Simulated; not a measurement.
# MnSi₄: what the fields show

Input

```
crystal:
  lattice:
    - [-2.6504661445, 2.6504661445, 2.6504661445]
    - [2.6504661445, -2.6504661445, 2.6504661445]
    - [2.6504661445, 2.6504661445, -2.6504661445]
  atoms:
    - { symbol: Mn, position: [0.0, 0.0, 0.0], spin: 1.1 }
    - { symbol: Si, position: [0.5, 0.5, 0.5] }
    - { symbol: Si, position: [0.0, 0.0, 0.5] }
    - { symbol: Si, position: [0.0, 0.5, 0.0] }
    - { symbol: Si, position: [0.5, 0.0, 0.0] }
basis:
  ecutwfc: 420
kpoints:
  mp_grid: { grid: [10, 10, 10] }
hamiltonian:
  xc: pbe
scf:
  occupations: { method: gaussian, width: 0.1 }
output:
  forces: true
  stress: true
  eigenvalues: true
  populations: true
  write_density: true
  write_potential: true
  elf: true
  volumetric_format: npy
magnetization:
  spin_polarized: true
relax:
  adjacent_minimum: "off"
  f_tol: 0.01
  max_steps: 80
  cell: { stress_tol: 0.05 }
```

Launched as:

```sh
dft run input.yaml --threads 1 --pin off --max-ram 2560MiB --backend cpu --events-out ev --progress --plain --runs-dir out
```

Below, planes, directions and counts refer to the conventional cell (a = 5.30 Å, b = 5.30 Å, c = 5.30 Å, α = 90.00°, β = 90.00°, γ = 90.00°).

The fields are those of the relaxed geometry.

Space group Im-3m; a structure generated by program, which may or may not match a known phase; spin-polarised.

These are results of DFT PBE, scalar-relativistic, plane waves, PAW, not measurements.

Core electrons are frozen (PAW), and the valence fields are smoothed inside the atomic spheres.

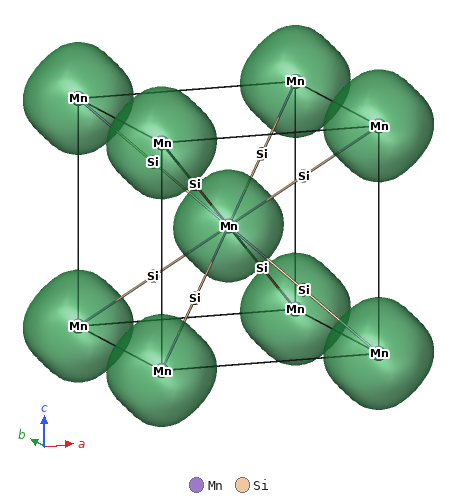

Figure 1. Isosurface of the spin density (up minus down) at +0.01 e/Å³ (green), seen slightly off an axis. Sticks mark near contacts.

Which atoms carry the moments, and with what signs?

The largest spin moments sit on Mn: +1.1 μB (×2) in one cell of 10 atoms: parallel main moments, as they must be, since the calculation's own cell holds one magnetic site. The cell of the calculation (5 atoms) carries 1.3 μB of net spin moment.

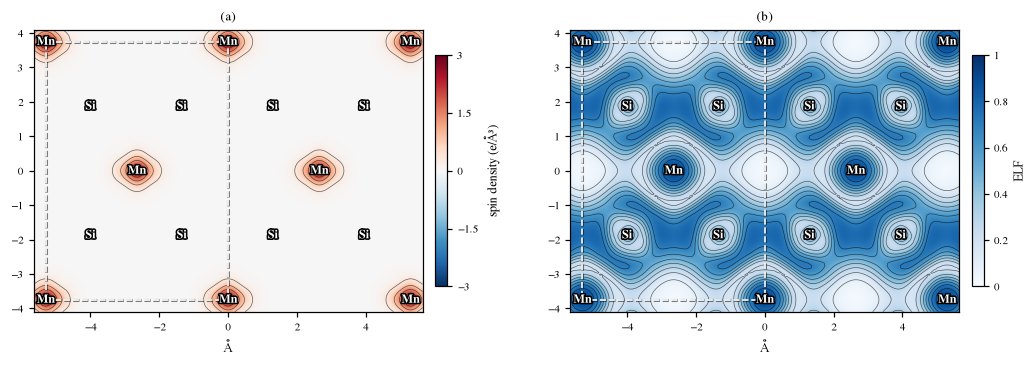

Figure 2. (a) magnetisation density (up minus down); (b) electron localisation function on the (110) plane of the conventional cell.

What does the map show?

Atoms in the plane: Mn and Si.
Mn–Si (2.29 Å): the ELF peaks at about 0.70 in the valence shell of Si, 0.9 Å from its nucleus, and is about 0.45 at the midpoint.
The features right at Mn lie inside the PAW spheres, where the map follows smoothed inner orbitals and isn't to be read closely.

Does the calculation make it a metal, or give it a gap?

It is metallic or semimetallic at this level of theory: no gap opens.

Time and hardware: the PBE cell relaxation behind this (5 atoms in its input) took 99 s (wall time) on one thread of AMD EPYC 7571, with a peak memory of 0.52 GiB. The host was shared with other jobs. The program was a development build.
